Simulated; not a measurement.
Bi₂Se₃: single-point calculation (part 2 of 2)

Continued. System: Bi₂Se₃ (R-3m, 5 atoms in the cell). Method: DFT, HSE06, plane waves, PAW, no spin polarisation; cutoff 420 eV, 4×4×4 k-mesh, Fermi–Dirac smearing of 0.02 eV. The structure was built on a prototype by a generator. The geometry comes from this level: r2scan-rvv10 (a point of a series of strains). It belongs to a series of runs on one base structure; here: hydrostatic strain -4.0%.

Geometry of the input (Å; fractional positions):
```
1.9883  1.1480  9.3641
-1.9883  1.1480  9.3641
0.0000  -2.2959  9.3641
Bi 0.4017  0.4017  0.4017
Bi 0.5983  0.5983  0.5983
Se 0.2080  0.2080  0.2080
Se 0.7920  0.7920  0.7920
Se 0.0000  0.0000  0.0000
```

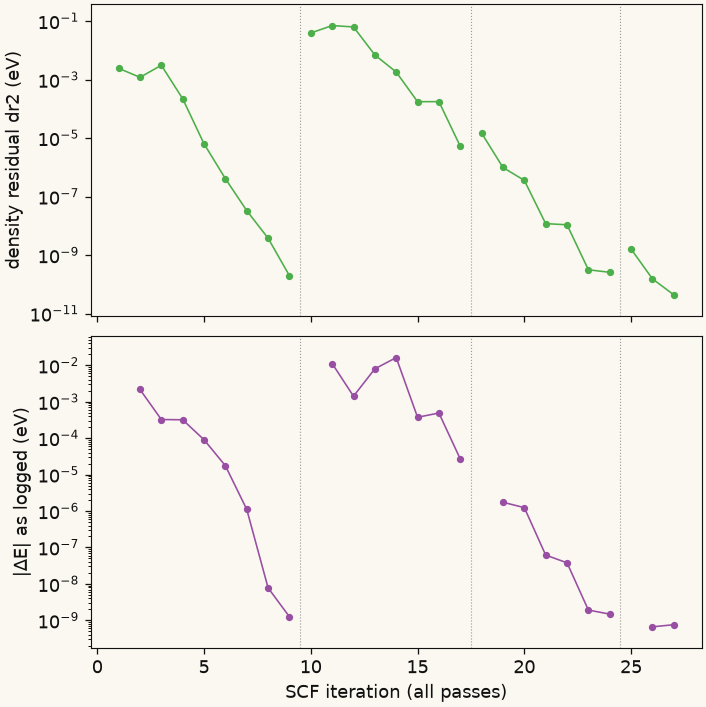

Convergence of the self-consistent field: density residual dr2 and size of the energy change against the SCF iteration. The run starts with a semilocal functional; after that each stretch between dotted lines is one SCF of the hybrid functional between two exact rebuilds of the exchange operator by the outer loop. Early passes are stopped at a loose threshold. The passes take 9, 8, 7 and 3 iterations.

```
hybrid outer 3: dexx = +1.016e-9 eV, tail = 1.28e-10 eV, Δε = 5.16e-5 eV (about 4.53e-6 eV left of the loop's levels), ΔF = 2.00e-4 eV/Å (tail 6.76e-5)
NSCF: frozen V_eff on 8 k-points
hybrid SCF converged: 3 outer / 18 inner (+9 warm-up), last move |dexx| = 1.02e-9 eV, tail = 1.28e-10 eV
Stability not checked: this state was not tested for a lower state beside it, because the functional holds exact exchange (a hybrid, or Hartree-Fock), whose exchange loop this test does not read (fock_operator; see scf.lower_state_search)
Free energy (F): -41213.643895 eV
Frozen-core exchange: fock
Harris-Foulkes:  -41213.643895 eV  (|F-HF|=1.46e-11)
Internal energy: -41213.643895 eV  (E = F + TS)
E sigma→0 (E₀):  -41213.643895 eV
Entropy (-TS):   -0.000000 eV (-0.000 meV/atom)
Fermi energy:    11.095018 eV
--- Per-component energies (eV) ---
  E_band       = -1427.861789
  E_kinetic    = 958.770463
  E_local      = -9808.048573  (includes V_loc(G=0)·N_el)
  E_nonlocal   = -661.413457
  E_hartree    = 4392.348771
  E_xc         = -497.754653
  E_vxc        = -470.738656  (∫ρ·V_xc dr)
  E_exx        = -274.871915  (= α·E_x^exact, valence–valence)
  E_paw        = -26913.578884  (= ΣΔE_a)
  E_vpaw       = 318.617593  (= ΣTr[D̂ρ^β])
  E_aug_tail   = -0.002651  (compensation charges beyond the density's cutoff)
  E_ewald      = -8406.182961
  E_core_change = -2.910036  (= ΣΔE_core)
  E_smearing   = -0.000000  (= −TS)
  E_closure    = 0.000001  (closes the sum)
  Σ components = -41213.643895   (vs F -41213.643895, Δ=0.00e0)
--- Forces (eV/Å), atoms counted from 1 ---
  atom   1  Bi     0.00000000    -0.00000000     0.07641585
  atom   2  Bi    -0.00000000     0.00000000    -0.07641585
  atom   3  Se     0.00000000    -0.00000000     0.13892790
  atom   4  Se    -0.00000000     0.00000000    -0.13892790
  atom   5  Se     0.00000000     0.00000000     0.00000000
  max |Σ_I F_I| component: 6.73e-29 eV/Å
--- Stress (GPa, compression-positive) ---
        7.492702       0.000000      -0.000000
        0.000000       7.492702       0.000000
       -0.000000       0.000000       5.422038
  P = ⅓ Tr σ = 6.8025 GPa (68.025 kbar)
--- Band table (eV; the first three rows and the last of 13) ---
  k-point 0: bands = ["-41.1175", "-41.1175", "-41.1155", "-41.1148", "-41.1148", "-41.1147", "-41.1055", "-41.1055", "-41.1050", "-41.1050", "-40.9892", "-40.9782", "-40.9782", "-40.9324", "-40.9324", "-14.8489", "-14.8489", "-14.8452", "-14.8452", "-14.8049", "-14.8010", "-14.7976", "-14.7976", "-14.7941", "-14.7941", "-6.2443", "-5.1770", "-4.4385", "-0.1296", "0.7722", "7.7645", "7.7661", "8.1545", "8.1545", "8.1912", "8.1912", "8.9819", "8.9819", "10.8642", "11.3258", "12.3208", "12.3208", "13.3657", "13.9737"]
  k-point 1: bands = ["-41.1176", "-41.1173", "-41.1154", "-41.1152", "-41.1147", "-41.1145", "-41.1055", "-41.1053", "-41.1050", "-41.1049", "-40.9891", "-40.9782", "-40.9782", "-40.9323", "-40.9322", "-14.8661", "-14.8596", "-14.8330", "-14.8293", "-14.8099", "-14.8052", "-14.7949", "-14.7908", "-14.7902", "-14.7860", "-5.5456", "-4.6203", "-3.9545", "-0.6038", "0.2542", "5.3589", "5.7701", "6.2380", "6.9565", "7.5947", "8.2387", "8.8412", "8.9898", "9.8910", "12.1023", "13.0106", "13.1337", "14.1349", "14.3866"]
  k-point 2: bands = ["-41.1176", "-41.1170", "-41.1159", "-41.1149", "-41.1147", "-41.1145", "-41.1055", "-41.1051", "-41.1049", "-41.1048", "-40.9890", "-40.9783", "-40.9782", "-40.9323", "-40.9321", "-14.8864", "-14.8767", "-14.8264", "-14.8202", "-14.8194", "-14.8139", "-14.7827", "-14.7805", "-14.7753", "-14.7707", "-4.0428", "-3.8344", "-3.7725", "-1.4535", "-0.9790", "3.5409", "5.9600", "6.1389", "6.4641", "6.5466", "6.6840", "7.3143", "8.8661", "9.9527", "11.6673", "12.5842", "13.9455", "14.1706", "14.7040"]
  k-point 12: bands = ["-41.1175", "-41.1175", "-41.1155", "-41.1148", "-41.1148", "-41.1147", "-41.1055", "-41.1055", "-41.1050", "-41.1050", "-40.9892", "-40.9782", "-40.9782", "-40.9324", "-40.9324", "-14.8489", "-14.8489", "-14.8452", "-14.8452", "-14.8045", "-14.8014", "-14.7977", "-14.7977", "-14.7941", "-14.7941", "-5.9755", "-5.7927", "-3.8660", "-0.9870", "1.6063", "6.6075", "8.0042", "8.0042", "8.6157", "8.6157", "8.6506", "8.6506", "9.1321", "9.9986", "11.9358", "12.7805", "12.7805", "13.3100", "13.4439"]
```

File rho_z.tsv:
```
# z_ang	rho[e/angstrom^3]
# format = dft-planar-average/11
# lattice	1.988336226	1.147966455	9.364143568
# lattice	-1.988336226	1.147966455	9.364143568
# lattice	0.000000000	-2.295932911	9.364143568
# sites	5
# site	83	0.000000000	0.000000000	11.283568806
# site	83	0.000000000	0.000000000	16.808861898
# site	34	0.000000000	0.000000000	5.843467145
# site	34	0.000000000	0.000000000	22.248963559
# site	34	0.000000000	0.000000000	0.000000000
0.000000	7.004407e-1
0.357093	6.585911e-1
0.714185	5.817749e-1
1.071278	5.581610e-1
1.428370	6.188609e-1
1.785463	7.083364e-1
2.142555	7.400527e-1
2.499648	6.872903e-1
2.856740	6.020507e-1
3.213833	5.421188e-1
3.570925	5.229489e-1
3.928018	5.315499e-1
4.285110	5.486331e-1
4.642203	5.602971e-1
4.999296	5.602971e-1
5.356388	5.486331e-1
5.713481	5.315499e-1
6.070573	5.229489e-1
6.427666	5.421188e-1
6.784758	6.020507e-1
7.141851	6.872903e-1
7.498943	7.400527e-1
7.856036	7.083364e-1
8.213128	6.188609e-1
8.570221	5.581610e-1
8.927313	5.817749e-1
9.284406	6.585911e-1
```

File v_z.tsv:
```
# z_ang	v_es[eV]	v_tot[eV]
# format = dft-planar-average/11
# xc	hse06
# density_cutoff_ev	1680
# datasets	Bi=:simpson_from_first_knot:soft:fock:shift=0	Se=:simpson_from_first_knot:soft:fock:shift=0
# lattice	1.988336226	1.147966455	9.364143568
# lattice	-1.988336226	1.147966455	9.364143568
# lattice	0.000000000	-2.295932911	9.364143568
# sites	5
# site	83	0.000000000	0.000000000	11.283568806
# site	83	0.000000000	0.000000000	16.808861898
# site	34	0.000000000	0.000000000	5.843467145
# site	34	0.000000000	0.000000000	22.248963559
# site	34	0.000000000	0.000000000	0.000000000
0.000000	8.626159e0	4.527568e-1
0.357093	8.661258e0	4.935779e-1
0.714185	8.673193e0	5.105509e-1
1.071278	8.522784e0	3.497177e-1
1.428370	8.191600e0	-1.240188e-2
1.785463	7.698767e0	-5.495252e-1
2.142555	7.067242e0	-1.216185e0
2.499648	6.336744e0	-1.964166e0
2.856740	5.520596e0	-2.790292e0
3.213833	4.680784e0	-3.647136e0
3.570925	3.912717e0	-4.451387e0
3.928018	3.279458e0	-5.127432e0
4.285110	2.855370e0	-5.578258e0
4.642203	2.672478e0	-5.770683e0
4.999296	2.672478e0	-5.770683e0
5.356388	2.855370e0	-5.578258e0
5.713481	3.279458e0	-5.127432e0
6.070573	3.912717e0	-4.451387e0
6.427666	4.680784e0	-3.647136e0
6.784758	5.520596e0	-2.790292e0
7.141851	6.336744e0	-1.964166e0
7.498943	7.067242e0	-1.216185e0
7.856036	7.698767e0	-5.495252e-1
8.213128	8.191600e0	-1.240188e-2
8.570221	8.522784e0	3.497177e-1
8.927313	8.673193e0	5.105509e-1
9.284406	8.661258e0	4.935779e-1
```

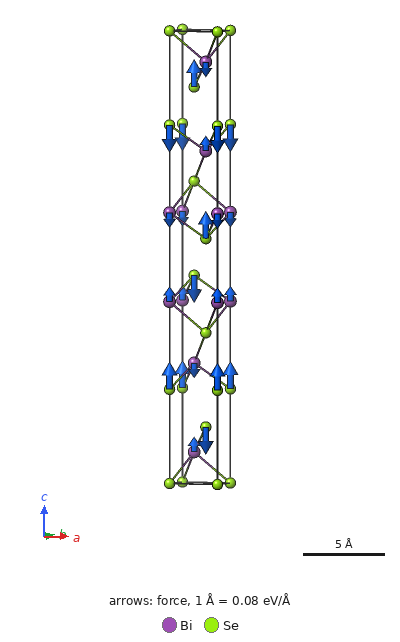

Forces on the atoms as blue arrows (ball-and-stick view of the cell 3 times as large as that of the calculation, set on its symmetry axes, seen at an oblique angle). The largest act on Se3, Se4 (0.14 eV/Å); Bi1, Bi2 (0.08 eV/Å). Atoms are counted from 1 in the order of the input and aren't labelled in the picture. The geometry is not a stationary point of this energy.

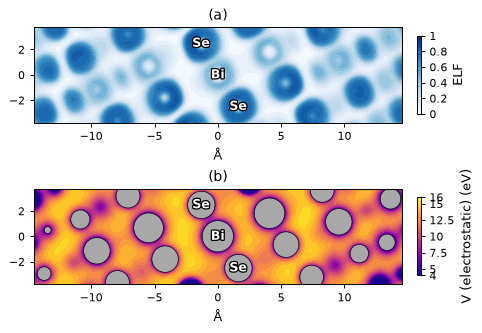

(a) electron localisation function; (b) electrostatic potential energy of an electron on the (111) plane of the conventional cell. Grey discs, where drawn, cover atomic cores. Bi–Se (2.80 Å): the ELF peaks at about 0.80 in the valence shell of Se, 0.9 Å from its nucleus, and drops to about 0.30 between the two atoms. Bi–Se (2.99 Å): the ELF peaks at about 0.80 in the valence shell of Se, 0.9 Å from its nucleus, and drops to about 0.30 between the two atoms. The strong features right at Bi lie inside the PAW spheres (semicore, d or f shells) and say nothing about bonding. Outside the cores the potential energy rises away from the atoms and is highest about 2.3 Å from the nearest atoms; outside the discs it spans about 11 eV, and its zero is arbitrary. The fields are those of the smooth PAW valence density.

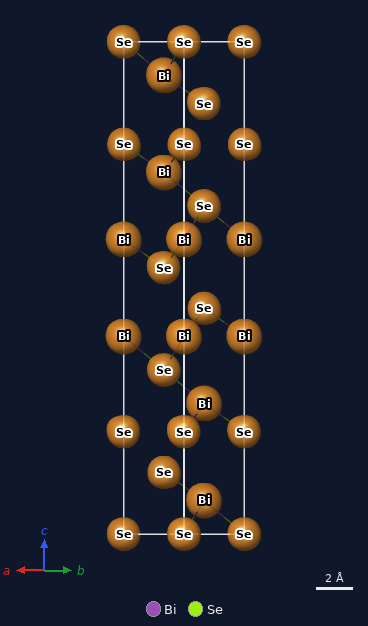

Isosurface of the valence pseudo-density at 0.6 e/Å³ (orange), seen along [110]. Sticks mark near contacts. The outline is the cell set on symmetry axes. At this value the density breaks into separate islands; it holds about 75 % of the electrons treated as valence (semicore included). It is pinched off along the Bi–Se (2.80 Å) and Bi–Se (2.99 Å) contacts. On the grid the lowest density along these lines, outside the cores, is 0.37 e/Å³ (Bi–Se, 2.80 Å) and 0.25 e/Å³ (Bi–Se, 2.99 Å).

The HSE06 single point behind this (5 atoms in its input) took 67 s (wall time) on one NVIDIA H100 GPU, with 2 threads of AMD EPYC 7R13 (Zen 3). The host was shared with other jobs. The program was a development build.
